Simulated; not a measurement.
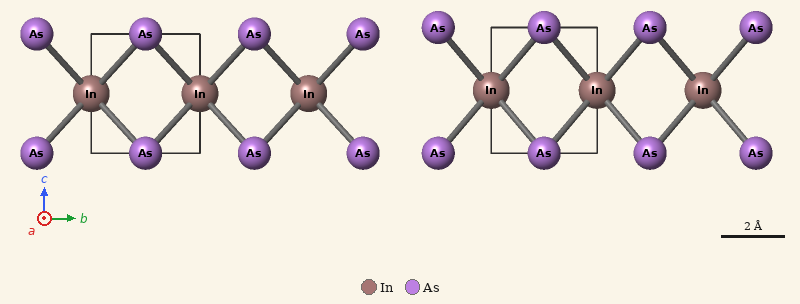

Two geometries of solid InAs (a generated structure, set up in P4/mmm), drawn at one scale. One is the start of a relaxation, the other its converged end. Style: ball-and-stick. Shown: the cell of the calculation, repeated 1 × 2 × 1 with one cell outlined, along the a axis.

Level of theory: DFT PBE, scalar-relativistic, plane waves, PAW. Set-up: plane-wave cutoff 420 eV; k-point mesh 16 × 16 × 14; occupations gaussian; smearing width 0.1 eV; no spin polarisation; cell and atoms relaxed; force threshold 0.01 eV/Å; at most 80 steps.

### Which of the two is the end point?

The left one is the relaxed one. The atoms keep their places relative to the cell (all moves are under 0.005 Å). The drawn cell changes at constant volume: a = b 3.383 → 3.474 Å (+2.7 %), c 4.014 → 3.807 Å (−5.2 %). Some distances before and after: As–In 3.123 → 3.108 Å. The space group stays P4/mmm (No. 123). After 5 accepted moves (6 points after the start) the energy has fallen by 9.2 meV per cell of the calculation. All forces vanish by symmetry, so only the cell relaxes. Pressure: 0.21 GPa at the start and 0.00 GPa at the end. At 1 point the geometry stayed and the basis and grid were re-selected for the new cell (energy shift of less than 0.05 meV per cell of the calculation at most each time). Cost: 120 s on 1 thread of Arm Neoverse V1 (shared host), peak memory 0.54 GiB.
